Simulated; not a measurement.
**MgO: band-structure calculation (part 2 of 2)**

MgO (P2₁/m, 4 atoms in the cell); DFT, HSE06, plane waves, PAW, no spin polarisation; cutoff 420 eV, 9×9×4 k-mesh, fixed occupations. The structure was built on a prototype by a generator. The geometry comes from this level: r2SCAN (a point of a series of strains). It belongs to a series of runs on one base structure; here: shear_xy strain -5.6%.

Geometry of the input (Å; fractional positions):
```
2.9231  -0.0820  0.0000
-1.5325  2.5724  0.0000
0.0000  0.0000  5.0921
Mg 0.0000  0.0000  0.0000
Mg 0.0000  0.0000  0.5000
O  0.3331  0.6651  0.2500
O  0.6669  0.3349  0.7500
```

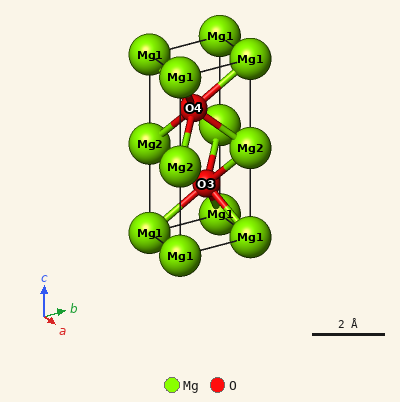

**Figure 1.** The structure (ball-and-stick view of the cell of the calculation, seen slightly off an axis; atoms are numbered from 1 in the order of the input). An atom can appear more than once, as a periodic image.

**Log, continued**
```
SCF iter   1: F=—  HF=-4988.019819 eV  |F-HF|=—  |Δ(HF+E_count)|=         —  Δρ=7.58e-3  dr2=1.33e-2  ethr=7.17e-6  ⟨swp⟩=5.3  Hψ=11459  notcnv=0
preconditioner: auto → none  [insulator: Δε(μ)=6.038 eV  Ē_g=18.862 eV  n_scr=10 (ndim 8)  ℏωp=24.2 eV  f_vac=0.000]
SCF iter   2: F=—  HF=-4988.014892 eV  |F-HF|=—  |Δ(HF+E_count)|=   4.93e-3  Δρ=3.99e-3  dr2=2.48e-3  ethr=7.17e-6  ⟨swp⟩=3.0  Hψ=8251  notcnv=0
SCF iter   3: F=—  HF=-4988.021432 eV  |F-HF|=—  |Δ(HF+E_count)|=   6.54e-3  Δρ=1.64e-3  dr2=1.08e-3  ethr=5.76e-6  ⟨swp⟩=3.0  Hψ=6146  notcnv=0
iter 4 solved again at ethr=3.42e-8 eV; its pass at ethr=3.29e-6 eV (dr2=1.09e-5 eV) is discarded
SCF iter   4: F=—  HF=-4988.021122 eV  |F-HF|=—  |Δ(HF+E_count)|=   3.10e-4  Δρ=2.42e-4  dr2=1.94e-5  ethr=3.42e-8  ⟨swp⟩=3.2  Hψ=13400  notcnv=0
SCF iter   5: F=—  HF=-4988.021183 eV  |F-HF|=—  |Δ(HF+E_count)|=   6.07e-5  Δρ=1.82e-4  dr2=1.40e-5  ethr=3.42e-8  ⟨swp⟩=3.5  Hψ=7146  notcnv=0
SCF iter   6: F=-4988.021180 eV  HF=-4988.021180 eV  |F-HF|=2.32e-7  |Δ(HF+E_count)|=   2.91e-6  Δρ=1.97e-5  dr2=6.18e-7  ethr=3.42e-8  ⟨swp⟩=3.0  Hψ=6666  notcnv=0
SCF 2 stopped early in 6 iterations: F = -4988.021180 eV  dr2 = 6.18e-7
  Residual-converged pass: ⟨swp⟩=4.0  Hψ=7593  notcnv=0  max |occ|·‖R‖ = 6.5e-6 eV (tolerance 6.7e-6 eV)  dr2=6.20e-7  dr2_onsite=2.45e-8  max |Δocc| = 0.0e0
hybrid outer 1: dexx = +7.043e-3 eV, tail = 6.67e-5 eV
Exchange kernel: α = 0.2500, screened, ω = 0.2079 Å⁻¹, Wigner–Seitz truncation, v(0) = 1046.4593 eV·Å³, q-mesh 9×9×4, nearest image of the exchange supercell L = 20.37 Å, pair-density grid 18×18×30, without the augmentation charges, whose exchange is taken in its separable form by FFT convolution over the k-point mesh (sized by the pseudopotential files, 18×18×36 at the most), smooth part of the exact exchange by density-matrix convolution
Frozen-core exchange: fock
SCF iter   1: F=—  HF=-4988.021097 eV  |F-HF|=—  |Δ(HF+E_count)|=         —  Δρ=7.54e-5  dr2=1.92e-6  ethr=1.04e-6  ⟨swp⟩=2.3  Hψ=5821  notcnv=0
preconditioner: auto → none  [insulator: Δε(μ)=6.065 eV  Ē_g=18.851 eV  n_scr=10 (ndim 8)  ℏωp=24.2 eV  f_vac=0.000]
SCF iter   2: F=—  HF=-4988.021096 eV  |F-HF|=—  |Δ(HF+E_count)|=   5.50e-7  Δρ=1.66e-5  dr2=8.12e-8  ethr=5.73e-9  ⟨swp⟩=3.6  Hψ=8222  notcnv=0
SCF iter   3: F=-4988.021097 eV  HF=-4988.021097 eV  |F-HF|=3.62e-9  |Δ(HF+E_count)|=   3.12e-7  Δρ=3.40e-6  dr2=2.03e-9  ethr=1.15e-10  ⟨swp⟩=4.2  Hψ=8795  notcnv=0  defer=1
SCF 3 converged in 3 iterations: F = -4988.021097 eV  dr2 = 2.03e-9
  Residual-converged pass: ⟨swp⟩=3.0  Hψ=6808  notcnv=0  max |occ|·‖R‖ = 5.7e-7 eV (tolerance 6.3e-7 eV)  dr2=2.02e-9  dr2_onsite=2.99e-9  max |Δocc| = 0.0e0
hybrid outer 2: dexx = +2.470e-7 eV, tail = 3.19e-8 eV, Δε = 2.27e-3 eV (about 9.97e-5 eV left of the loop's levels), ΔF = 1.53e-3 eV/Å (tail 6.08e-4)
the search or the solves at the SCF's close seem to have found levels that the self-consistency loop had missed (the run counts 2). By its estimate they hold under 1e-12 electrons; where the run keeps them, the occupations were computed again with them
NSCF: frozen V_eff on 6 k-points
hybrid SCF converged: 2 outer / 9 inner (+2 warm-up), last move |dexx| = 2.47e-7 eV, tail = 3.19e-8 eV
Stability not checked: this state was not tested for a lower state beside it, because the functional holds exact exchange (a hybrid, or Hartree-Fock), whose exchange loop this test does not read (fock_operator; see scf.lower_state_search)
Free energy (F): -4988.021097 eV
Frozen-core exchange: fock
Harris-Foulkes:  -4988.021097 eV  (|F-HF|=3.62e-9)
Internal energy: -4988.021097 eV  (E = F + TS)
E sigma→0 (E₀):  -4988.021097 eV
Fermi energy:    7.085168 eV
--- Per-component energies (eV) ---
  E_band       = -685.758876
  E_kinetic    = 513.366317
  E_local      = -3241.535260  (includes V_loc(G=0)·N_el)
  E_nonlocal   = 282.238832
  E_hartree    = 1125.603382
  E_xc         = -169.699906
  E_vxc        = -215.462587  (∫ρ·V_xc dr)
  E_exx        = -142.941630  (= α·E_x^exact, valence–valence)
  E_paw        = -797.869306  (= ΣΔE_a)
  E_vpaw       = 10.302755  (= ΣTr[D̂ρ^β])
  E_aug_tail   = 0.004938  (compensation charges beyond the density's cutoff)
  E_ewald      = -2557.065381
  E_core_change = -0.123082  (= ΣΔE_core)
  E_smearing   = -0.000000  (= −TS)
  E_closure    = -0.000000  (closes the sum)
  Σ components = -4988.021097   (vs F -4988.021097, Δ=-9.09e-13)
--- Forces (eV/Å), atoms counted from 1 ---
  atom   1  Mg    -0.00000000    -0.00000000     0.00000000
  atom   2  Mg     0.00000000    -0.00000000     0.00000000
  atom   3  O      0.00984705    -0.00081244     0.00000000
  atom   4  O     -0.00984705     0.00081244    -0.00000000
  max |Σ_I F_I| component: 2.43e-29 eV/Å
--- Stress (GPa, compression-positive) ---
       -0.196957       7.444768       0.000000
        7.444765       0.555419       0.000000
        0.000000       0.000000      -0.050506
  P = ⅓ Tr σ = 0.1027 GPa (1.027 kbar)
--- Band table (eV; the first three rows and the last of 123) ---
  k-point 0: bands = ["-70.0657", "-70.0456", "-35.0861", "-34.9305", "-34.9272", "-34.9171", "-34.9094", "-34.8897", "-11.9667", "-10.7699", "1.7315", "6.2671", "6.4629", "6.5430", "6.8593", "7.0852", "13.1494", "16.8858", "20.9906", "21.8961", "25.4618"]
  k-point 1: bands = ["-70.0628", "-70.0486", "-35.0588", "-34.9312", "-34.9276", "-34.9244", "-34.9127", "-34.9059", "-11.8117", "-10.9696", "2.2904", "5.5111", "6.3511", "6.6200", "6.7686", "7.0025", "14.0788", "16.6780", "20.8029", "21.5274", "25.2518"]
  k-point 2: bands = ["-70.0557", "-70.0557", "-34.9929", "-34.9929", "-34.9205", "-34.9205", "-34.9172", "-34.9172", "-11.4125", "-11.4125", "3.7438", "3.7438", "6.5557", "6.5557", "6.8078", "6.8078", "15.6952", "15.6952", "20.8937", "20.8937", "25.0431"]
  k-point 122: bands = ["-70.0481", "-70.0481", "-34.9957", "-34.9957", "-34.9705", "-34.9705", "-34.9396", "-34.9396", "-10.5006", "-10.5006", "2.7841", "2.7841", "5.0965", "5.0965", "5.6895", "5.6895", "17.8032", "17.8032", "20.0382", "20.0382", "22.2372"]
```

**File bands.tsv**
```
# k_distance	band_0	band_1	band_2	band_3	band_4	band_5	band_6	band_7	band_8	band_9	band_10	band_11	band_12	band_13	band_14	band_15	band_16	band_17	band_18	band_19	band_20
# fermi_ev = 7.085168
# lock_threshold_ev = 1e-6
# [0, 0, 0] at k_distance = 0.000000
# [0.5, 0, 0] at k_distance = 1.272297
# [0.3333333333, 0.3333333333, 0] at k_distance = 1.972023
# [0, 0, 0.5] at k_distance = 3.565432
# [0.5, 0, 0.5] at k_distance = 4.837729
# [0.3333333333, 0.3333333333, 0.5] at k_distance = 5.537456
# levels_relative_to = fermi_ev
# free_energy_ev = -4988.021097
# largest_residual_norms_ev = 5.862e-5 5.861e-5 1.131e-4 1.487e-4 1.159e-4 1.439e-4 1.491e-4 1.297e-4 3.888e-4 3.889e-4 3.264e-4 4.660e-4 7.396e-4 7.399e-4 7.834e-4 8.656e-4 1.201e-3 1.201e-3 1.177e-3 1.877e-3 1.528e-3
0.000000	-77.150904	-77.130794	-42.171265	-42.015618	-42.012399	-42.002296	-41.994617	-41.974848	-19.051850	-17.855084	-5.353632	-0.818066	-0.622291	-0.542153	-0.225848	0.000000	6.064271	9.800669	13.905393	14.810890	18.376648
1.272297	-77.142049	-77.122455	-42.148560	-42.102480	-42.073133	-42.034154	-42.013183	-41.968783	-17.542957	-17.397423	-4.761859	-3.822617	-2.790424	-1.766363	-1.725227	-1.112910	9.938899	10.804992	12.445599	14.095058	14.308339
1.972023	-77.142221	-77.122599	-42.146780	-42.079141	-42.060897	-42.051594	-42.035270	-41.969237	-17.440826	-17.397262	-3.977857	-3.260200	-3.215310	-2.552496	-2.302161	-2.156575	12.318070	12.365054	13.454093	13.960388	14.113263
3.565432	-77.140855	-77.140855	-42.078038	-42.078038	-42.005647	-42.005647	-42.002378	-42.002378	-18.497691	-18.497691	-3.341378	-3.341378	-0.529493	-0.529493	-0.277321	-0.277321	8.610074	8.610074	13.808516	13.808516	17.957963
4.837729	-77.132257	-77.132257	-42.091774	-42.091774	-42.056997	-42.056997	-42.021774	-42.021774	-17.466598	-17.466598	-4.701675	-4.701675	-1.716031	-1.716031	-1.430128	-1.430128	10.369276	10.369276	12.535031	12.535031	15.355743
5.537456	-77.132417	-77.132417	-42.070888	-42.070888	-42.058222	-42.058222	-42.042708	-42.042708	-17.415646	-17.415646	-3.893891	-3.893891	-3.312042	-3.312042	-1.330365	-1.330365	11.468754	11.468754	13.781254	13.781254	14.515863
```

**File v_z.tsv**
```
# z_ang	v_es[eV]	v_tot[eV]
# format = dft-planar-average/11
# xc	hse06
# density_cutoff_ev	1680
# datasets	Mg=:simpson_from_first_knot:soft:fock:shift=0	O=:simpson_from_first_knot:soft:fock:shift=0
# lattice	2.923055296	-0.081991701	0.000000000
# lattice	-1.532534544	2.572435994	0.000000000
# lattice	0.000000000	0.000000000	5.092101647
# sites	4
# site	12	0.000000000	0.000000000	0.000000000
# site	12	0.000000000	0.000000000	2.546050824
# site	8	-0.045658661	1.683738143	1.273025412
# site	8	1.436179414	0.806706150	3.819076235
0.000000	-3.555932e0	-1.146866e1
0.141447	-2.666653e0	-1.062411e1
0.282895	-2.930366e-1	-8.342288e0
0.424342	2.819185e0	-5.330202e0
0.565789	5.522452e0	-2.808779e0
0.707236	6.331928e0	-2.326617e0
0.848684	5.768920e0	-3.383953e0
0.990131	4.898058e0	-4.768259e0
1.131578	4.115244e0	-5.863554e0
1.273025	3.816909e0	-6.256712e0
1.414473	4.115244e0	-5.863554e0
1.555920	4.898058e0	-4.768259e0
1.697367	5.768920e0	-3.383953e0
1.838814	6.331928e0	-2.326617e0
1.980262	5.522452e0	-2.808779e0
2.121709	2.819185e0	-5.330202e0
2.263156	-2.930366e-1	-8.342288e0
2.404604	-2.666653e0	-1.062411e1
2.546051	-3.555932e0	-1.146866e1
2.687498	-2.666653e0	-1.062411e1
2.828945	-2.930366e-1	-8.342288e0
2.970393	2.819185e0	-5.330202e0
3.111840	5.522452e0	-2.808779e0
3.253287	6.331928e0	-2.326617e0
3.394734	5.768920e0	-3.383953e0
3.536182	4.898058e0	-4.768259e0
3.677629	4.115244e0	-5.863554e0
3.819076	3.816909e0	-6.256712e0
3.960524	4.115244e0	-5.863554e0
4.101971	4.898058e0	-4.768259e0
4.243418	5.768920e0	-3.383953e0
4.384865	6.331928e0	-2.326617e0
4.526313	5.522452e0	-2.808779e0
4.667760	2.819185e0	-5.330202e0
4.809207	-2.930366e-1	-8.342288e0
4.950654	-2.666653e0	-1.062411e1
```

**Summary**

```tsv
quantity	value
outcome	converged
space group (tolerance 0.01 Å)	P2₁/m (11)
electrons treated	32
free energy	−4988.0211 eV
Fermi energy	7.085 eV
gap on the k-point mesh	6.06 eV
pressure	0.10 GPa
largest force (length of the vector)	0.010 eV/Å
hardware	4 threads of Arm Neoverse N1, 54 GiB of memory available, shared host
wall time	2 min (CPU time 6.8 min)
peak memory	2.2 GiB
```

Warnings of the run: the exchange loop's threshold is looser than advised for the stress; the SCF threshold is looser than advised for the printed stress.
